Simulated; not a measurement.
## Molecular dynamics, with input and output: B9BrN9 (part 5 of 5)

Continued. System: B9BrN9 (slab, 19 atoms in the cell). Method: DFT PBE, scalar-relativistic, plane waves, PAW, spin-polarised; cutoff 420 eV, 2×2×1 k-mesh, Fermi–Dirac smearing of 0.05 eV, collinear spins. It belongs to a series of runs on one base structure; here: dynamics from the start.

Geometry of the input (Å; fractional positions):
```
7.5300  0.0000  0.0000
-3.7650  6.5212  0.0000
0.0000  0.0000  11.0000
B  -0.0086  -0.0072  0.0858
N  0.2135  0.1038  0.0856
B  -0.0075  0.3248  0.0899
N  0.2135  0.4372  0.0866
B  -0.0075  0.6618  0.0900
N  0.2135  0.7704  0.0867
B  0.3246  -0.0073  0.0858
N  0.5465  0.1035  0.0854
B  0.3246  0.3260  0.0857
N  0.5465  0.4371  0.0854
B  0.3245  0.6593  0.0869
N  0.5465  0.7703  0.0859
B  0.6577  -0.0073  0.0862
N  0.8801  0.1038  0.0859
B  0.6552  0.3246  0.0891
N  0.8802  0.4371  0.0938
B  0.6577  0.6591  0.0862
N  0.8801  0.7705  0.0860
Br 0.8677  0.4311  0.3451
```

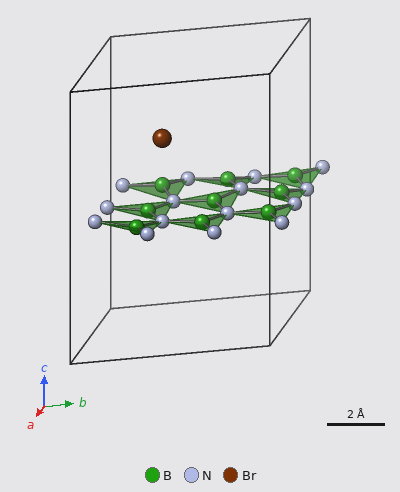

The geometry at step 55 of the log (polyhedral view of the cell of the calculation, with the vacuum cut short, seen slightly off an axis; polyhedra are completed across the faces of the cell).

Trajectory as extended XYZ, continued:
```
19
Lattice="7.5300 0.0000 0.0000 -3.7650 6.5212 0.0000 0.0000 0.0000 11.0000" Properties=species:S:1:pos:R:3:forces:R:3 step=49 time_fs=49.0 energy=-7662.72406 temperature=387.1
B    -0.0429   -0.0870    0.9756   -3.3622   0.3681   0.0397
N     1.1681    0.6520    1.0370    0.9676  -0.1858   0.2317
B    -1.3459    2.1530    0.9522   -0.3446  -2.4176  -0.1903
N    -0.0901    2.8469    0.9935    0.9950  -2.0199   0.6375
B    -2.5686    4.3083    0.8177   -1.5887  -1.4359  -0.1582
N    -1.3115    4.9557    0.8310   -0.4313   2.4956   1.0255
B     2.4443   -0.0464    0.9639   -0.6297  -2.1515  -0.8637
N     3.7102    0.5862    0.8350   -1.2235   0.9111   0.5400
B     1.1900    2.1077    1.0744   -1.4542  -0.7113  -1.0352
N     2.4312    2.7425    0.8798    0.6572   2.4179  -0.0739
B    -0.0880    4.2323    1.0709    0.4077   1.8529  -0.6873
N     1.1668    4.9854    1.2002    0.3408  -2.6690  -0.6738
B     4.8996   -0.1586    1.0605    1.9329   2.8071  -0.7014
N     6.1270    0.6645    1.0019    2.5278  -0.7446   0.0833
B     3.6929    2.0204    0.7864    0.1669   1.3204   0.5354
N     4.9275    2.8333    0.7801   -0.2443   0.0839   0.2899
B     2.4228    4.2656    0.9048   -0.6716  -1.4145   1.1730
N     3.6478    4.9700    0.8402    1.9672   1.4755  -0.1066
Br    4.9185    2.8287    3.8595   -0.0129   0.0176  -0.0657
19
Lattice="7.5300 0.0000 0.0000 -3.7650 6.5212 0.0000 0.0000 0.0000 11.0000" Properties=species:S:1:pos:R:3:forces:R:3 step=51 time_fs=51.0 energy=-7662.62133 temperature=390.3
B    -0.0178   -0.0744    0.9864   -4.3908  -0.4243  -0.1529
N     1.1710    0.6626    1.0211    1.5436  -0.2538   0.4901
B    -1.3331    2.1631    0.9361   -1.0352  -3.3173   0.0523
N    -0.0833    2.8295    0.9998    0.9775  -0.8007   0.6355
B    -2.5628    4.3041    0.8301   -1.9766  -1.4865  -0.2016
N    -1.3173    4.9571    0.8348    0.0894   2.2422   1.1629
B     2.4443   -0.0544    0.9756   -0.6658  -1.7601  -1.0725
N     3.7047    0.5861    0.8412   -1.5196   1.5094   0.5128
B     1.1984    2.1170    1.0808   -1.8424  -1.2819  -1.1492
N     2.4237    2.7369    0.8705    1.2212   3.0527   0.0894
B    -0.0917    4.2272    1.0770    0.8081   1.7797  -0.8728
N     1.1787    4.9851    1.1723   -0.3293  -2.5679  -0.4131
B     4.8826   -0.1483    1.0540    2.8567   2.1339  -0.6220
N     6.1313    0.6553    1.0010    2.4865  -0.1104   0.0168
B     3.6868    2.0406    0.7919    0.2961   0.2772   0.5049
N     4.9221    2.8305    0.7871    0.2626   0.2898   0.2133
B     2.4362    4.2618    0.9199   -0.9440  -1.2163   0.8331
N     3.6571    4.9623    0.8537    2.1778   1.9160   0.0216
Br    4.9150    2.8287    3.8616   -0.0157   0.0183  -0.0485
19
Lattice="7.5300 0.0000 0.0000 -3.7650 6.5212 0.0000 0.0000 0.0000 11.0000" Properties=species:S:1:pos:R:3:forces:R:3 step=52 time_fs=52.0 energy=-7662.65291 temperature=439.5
B    -0.0126   -0.0682    0.9917   -4.5145  -0.7242  -0.2252
N     1.1741    0.6658    1.0147    1.5660  -0.2941   0.5938
B    -1.3263    2.1652    0.9272   -1.3605  -3.5716   0.1904
N    -0.0794    2.8204    1.0054    0.8678  -0.1414   0.6132
B    -2.5639    4.3028    0.8369   -1.9038  -1.4535  -0.2093
N    -1.3194    4.9608    0.8389    0.1914   1.9344   1.1827
B     2.4438   -0.0603    0.9800   -0.6638  -1.5020  -1.1321
N     3.7005    0.5861    0.8444   -1.5439   1.8261   0.4906
B     1.1984    2.1190    1.0854   -1.6672  -1.4362  -1.2347
N     2.4230    2.7372    0.8663    1.1682   3.1744   0.2307
B    -0.0931    4.2279    1.0787    0.9795   1.6054  -0.9416
N     1.1839    4.9833    1.1569   -0.6097  -2.1796  -0.2813
B     4.8782   -0.1366    1.0487    3.1566   1.4263  -0.5494
N     6.1360    0.6505    1.0009    2.3785   0.2291  -0.0367
B     3.6836    2.0511    0.7960    0.3520  -0.2211   0.4686
N     4.9196    2.8294    0.7905    0.5411   0.3571   0.1838
B     2.4412    4.2590    0.9309   -0.9542  -1.0628   0.6048
N     3.6631    4.9609    0.8613    2.0327   2.0163   0.0962
Br    4.9126    2.8291    3.8622   -0.0162   0.0174  -0.0447
19
Lattice="7.5300 0.0000 0.0000 -3.7650 6.5212 0.0000 0.0000 0.0000 11.0000" Properties=species:S:1:pos:R:3:forces:R:3 step=54 time_fs=54.0 energy=-7662.83578 temperature=532.8
B    -0.0153   -0.0564    1.0058   -3.9200  -1.0837  -0.4173
N     1.1855    0.6716    1.0037    0.9979  -0.5205   0.7852
B    -1.3109    2.1639    0.9081   -1.9844  -3.6689   0.4646
N    -0.0713    2.8023    1.0171    0.6367   1.0889   0.5115
B    -2.5716    4.2983    0.8512   -1.2861  -1.0584  -0.1993
N    -1.3223    4.9726    0.8521    0.2045   1.0766   1.1378
B     2.4413   -0.0706    0.9891   -0.6359  -1.0476  -1.2038
N     3.6880    0.5888    0.8501   -1.1137   2.2592   0.4953
B     1.1989    2.1184    1.0922   -1.0686  -1.4461  -1.4039
N     2.4266    2.7466    0.8595    0.7649   2.9355   0.5584
B    -0.0912    4.2347    1.0751    1.0485   1.0523  -0.9630
N     1.1919    4.9737    1.1277   -0.9681  -0.9254  -0.0417
B     4.8771   -0.1066    1.0385    3.2893  -0.2097  -0.4487
N     6.1485    0.6409    0.9983    2.0019   0.9044  -0.1092
B     3.6800    2.0691    0.8078    0.3753  -0.8847   0.3324
N     4.9156    2.8331    0.7968    1.1190   0.0870   0.1499
B     2.4470    4.2496    0.9563   -0.6062  -0.5126   0.0988
N     3.6790    4.9642    0.8763    1.1624   1.9424   0.2995
Br    4.9078    2.8296    3.8653   -0.0173   0.0113  -0.0465
19
Lattice="7.5300 0.0000 0.0000 -3.7650 6.5212 0.0000 0.0000 0.0000 11.0000" Properties=species:S:1:pos:R:3:forces:R:3 step=55 time_fs=55.0 energy=-7662.95246 temperature=586.7
B    -0.0219   -0.0514    1.0152   -3.2695  -1.2199  -0.5462
N     1.1931    0.6737    0.9996    0.5001  -0.7598   0.8688
B    -1.3050    2.1580    0.9012   -2.0911  -3.4384   0.5796
N    -0.0660    2.7942    1.0222    0.3735   1.5086   0.4446
B    -2.5750    4.2921    0.8573   -0.8814  -0.6459  -0.1706
N    -1.3217    4.9795    0.8617    0.1064   0.5060   1.0638
B     2.4398   -0.0782    0.9929   -0.5441  -0.6748  -1.2074
N     3.6821    0.5933    0.8530   -0.7999   2.2548   0.5249
B     1.1994    2.1138    1.0948   -0.6855  -1.2364  -1.4794
N     2.4292    2.7555    0.8582    0.5350   2.5421   0.7248
B    -0.0879    4.2398    1.0720    0.9778   0.7069  -0.9365
N     1.1933    4.9682    1.1140   -0.9824  -0.2921   0.0809
B     4.8798   -0.0916    1.0340    3.0994  -0.8892  -0.4257
N     6.1551    0.6364    0.9980    1.7675   1.1789  -0.1219
B     3.6808    2.0772    0.8161    0.2261  -1.0723   0.2387
N     4.9138    2.8358    0.7994    1.4453  -0.1979   0.1431
B     2.4467    4.2432    0.9706   -0.2823  -0.1194  -0.1664
N     3.6892    4.9662    0.8830    0.5219   1.8419   0.4293
Br    4.9052    2.8295    3.8673   -0.0167   0.0070  -0.0444
19
Lattice="7.5300 0.0000 0.0000 -3.7650 6.5212 0.0000 0.0000 0.0000 11.0000" Properties=species:S:1:pos:R:3:forces:R:3 step=57 time_fs=57.0 energy=-7663.12071 temperature=703.9
B    -0.0388   -0.0440    1.0331   -1.5387  -1.3845  -0.7689
N     1.2086    0.6779    0.9942   -0.5519  -1.2977   0.9695
B    -1.3013    2.1358    0.8883   -1.6927  -2.3823   0.8375
N    -0.0550    2.7822    1.0303   -0.4075   1.8662   0.2447
B    -2.5812    4.2771    0.8682    0.0351   0.3385  -0.0729
N    -1.3200    4.9946    0.8857   -0.0103  -0.8769   0.8279
B     2.4373   -0.0950    0.9964   -0.3874   0.2807  -1.1016
N     3.6677    0.6074    0.8589    0.3556   1.9099   0.5951
B     1.2021    2.1039    1.0953   -0.0858  -0.7225  -1.5469
N     2.4345    2.7774    0.8580    0.1760   1.5962   0.9862
B    -0.0762    4.2490    1.0637    0.4579   0.1279  -0.8255
N     1.1913    4.9574    1.0906   -0.5241   0.8932   0.2682
B     4.8955   -0.0636    1.0241    1.9881  -1.8188  -0.4046
N     6.1735    0.6318    0.9997    1.0121   1.4578  -0.1733
B     3.6825    2.0942    0.8338   -0.1628  -1.3846   0.0447
N     4.9108    2.8413    0.8032    1.9896  -0.9068   0.1167
B     2.4462    4.2317    0.9986    0.2416   0.7391  -0.6323
N     3.7119    4.9729    0.8962   -0.8787   1.5664   0.6677
Br    4.9009    2.8290    3.8721   -0.0160  -0.0017  -0.0323
19
Lattice="7.5300 0.0000 0.0000 -3.7650 6.5212 0.0000 0.0000 0.0000 11.0000" Properties=species:S:1:pos:R:3:forces:R:3 step=58 time_fs=58.0 energy=-7663.13075 temperature=682.1
B    -0.0487   -0.0403    1.0413   -0.5659  -1.5002  -0.8542
N     1.2160    0.6806    0.9915   -1.0516  -1.6026   0.9848
B    -1.3013    2.1214    0.8807   -1.3747  -1.6332   0.9866
N    -0.0509    2.7781    1.0331   -0.7419   1.8809   0.1116
B    -2.5834    4.2704    0.8761    0.4295   0.7954  -0.0342
N    -1.3196    5.0013    0.8994    0.0033  -1.5235   0.6889
B     2.4350   -0.1029    0.9967   -0.2398   0.7949  -1.0176
N     3.6612    0.6161    0.8637    0.9442   1.5943   0.6100
B     1.2039    2.0982    1.0913    0.1379  -0.3246  -1.5269
N     2.4373    2.7910    0.8584    0.0307   0.9439   1.0771
B    -0.0690    4.2535    1.0575    0.0908  -0.1439  -0.7313
N     1.1906    4.9518    1.0798   -0.2208   1.4763   0.3366
B     4.9074   -0.0508    1.0188    1.2394  -2.1691  -0.3784
N     6.1838    0.6319    1.0015    0.5553   1.4790  -0.2189
B     3.6824    2.1003    0.8434   -0.2915  -1.3651  -0.0494
N     4.9114    2.8441    0.8052    2.0961  -1.3206   0.1017
B     2.4462    4.2269    1.0125    0.4502   1.1851  -0.8295
N     3.7221    4.9773    0.9051   -1.4753   1.4381   0.7700
Br    4.8990    2.8272    3.8747   -0.0160  -0.0052  -0.0270
19
Lattice="7.5300 0.0000 0.0000 -3.7650 6.5212 0.0000 0.0000 0.0000 11.0000" Properties=species:S:1:pos:R:3:forces:R:3 step=60 time_fs=60.0 energy=-7662.99092 temperature=630.1
B    -0.0691   -0.0365    1.0564    1.3749  -1.6887  -0.9792
N     1.2281    0.6838    0.9871   -1.8469  -2.1216   0.9644
B    -1.3042    2.0900    0.8662   -0.6120   0.0794   1.2723
N    -0.0449    2.7741    1.0386   -1.2074   1.6008  -0.1896
B    -2.5857    4.2604    0.8913    1.0758   1.5625   0.0684
N    -1.3165    5.0110    0.9275    0.0609  -2.5710   0.4077
B     2.4320   -0.1166    0.9973    0.0490   1.7538  -0.8405
N     3.6518    0.6360    0.8772    1.9143   0.8613   0.5848
B     1.2077    2.0864    1.0773    0.4105   0.5427  -1.3796
N     2.4427    2.8189    0.8618   -0.1231  -0.4731   1.1278
B    -0.0526    4.2596    1.0454   -0.6854  -0.5355  -0.5090
N     1.1914    4.9442    1.0618    0.3413   2.4269   0.4410
B     4.9332   -0.0284    1.0117   -0.2996  -2.7153  -0.3342
N     6.2025    0.6331    1.0035   -0.3300   1.4046  -0.2833
B     3.6836    2.1106    0.8611   -0.4676  -1.1246  -0.1755
N     4.9193    2.8484    0.8118    1.9478  -2.0558   0.0312
B     2.4463    4.2212    1.0361    0.7847   2.0452  -1.0927
N     3.7394    4.9900    0.9246   -2.3715   1.0192   0.8980
Br    4.8952    2.8225    3.8794   -0.0156  -0.0108  -0.0120
```

Key numbers:

| quantity | value |
| --- | --- |
| outcome | finished |
| mean temperature over the second half | 447 K |
| trajectory | 60 steps, 60 fs |
| ensemble | nvt_langevin |
| temperature in the input | 500.0 K |
| time step | 1 fs |
| electrons treated | 79 |
| potential energy (free energy of the electrons) (last step) | −7662.9909 eV |
| Fermi energy (last step) | −2.543 eV |
| net moment of the cell (last step) | 0.90 μB |
| integrated absolute moment (last step) | 0.95 μB |
| largest force (length of the vector) (last step) | 2.974 eV/Å |
| hardware | 1 thread of Arm Neoverse V1, 24 GiB of memory available, shared host |
| wall time | 21 min |
| peak memory | 0.91 GiB |

Remarks:

So short a trajectory is not equilibrated. The logged temperature at the start can lie below the typed one, since it is counted over all degrees of freedom.
